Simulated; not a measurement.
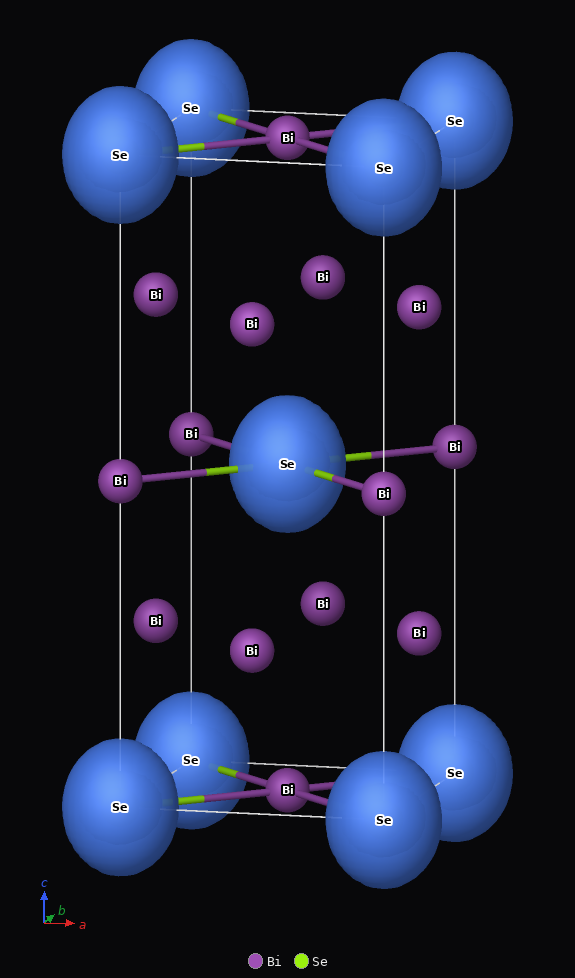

The picture shows: Bi3Se. Isosurface of the electron localisation function at 0.75 (blue), seen slightly off an axis. Only the valence region is drawn (cores and ρ < 0.01 e/Å³ removed). Sticks mark near contacts.

Space group I4/mmm; started from the TiAl3 (D0_22)_139 prototype, which need not be the ambient phase; computed without spin polarisation.

Method: DFT PBE, scalar-relativistic, plane waves, PAW.

Core electrons are frozen (PAW), and the valence fields are smoothed inside the atomic spheres.

**Where are the electrons localised?**

The ELF exceeds this value in two regions wrapped around Se (the valence shell of each), counted in one cell of 8 atoms. Regions shared between cells count once.

Values along some short contacts:
Bi–Se (3.25 Å): the ELF is about 0.30 at the midpoint (no shared electron pair shows on this line).

**Does the calculation make it a metal, or give it a gap?**

It is gapless in this calculation (a metal or semimetal).

Timing: the PBE cell relaxation behind this (4 atoms in its input) took 3.8 min on one thread of Intel Xeon 6975P-C (Granite Rapids), with a peak memory of 1 GiB. The host was shared with other jobs. The program was a development build.
